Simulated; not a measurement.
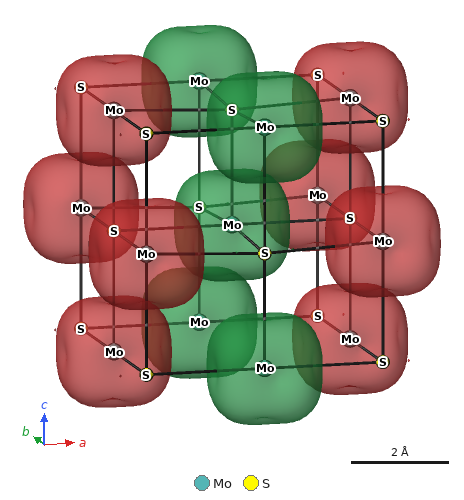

Figure. MoS. Isosurfaces of the spin density (up minus down) at +0.08 (green) and −0.08 e/Å³ (red), seen slightly off an axis. Sticks mark near contacts.

Space group Amm2; started from the rocksalt prototype, which need not be the ambient phase; changed on purpose from its base cell (atom 4 (S) moved 0.12 A along z); not relaxed (largest force 0.5 eV/Å); spin-polarised.

Level of theory: DFT r2SCAN, scalar-relativistic, plane waves, PAW.

Core electrons are frozen (PAW), and the valence fields are smoothed inside the atomic spheres.

Question: Where is the spin, and how is it ordered?

Answer: The largest spin moments sit on Mo: +1.9 μB (×2) and −2.0 μB (×2) in one cell of 8 atoms: ferrimagnetic (opposed moments on unlike sites) in this solution. The cell of the calculation (4 atoms) carries 0.0 μB of net spin moment.

The r2SCAN single point behind this (4 atoms in its input) took 88 s (wall time) on 2 threads of Arm Neoverse V2, with a peak memory of 0.97 GiB. The host was shared with other jobs. The program was a development build.
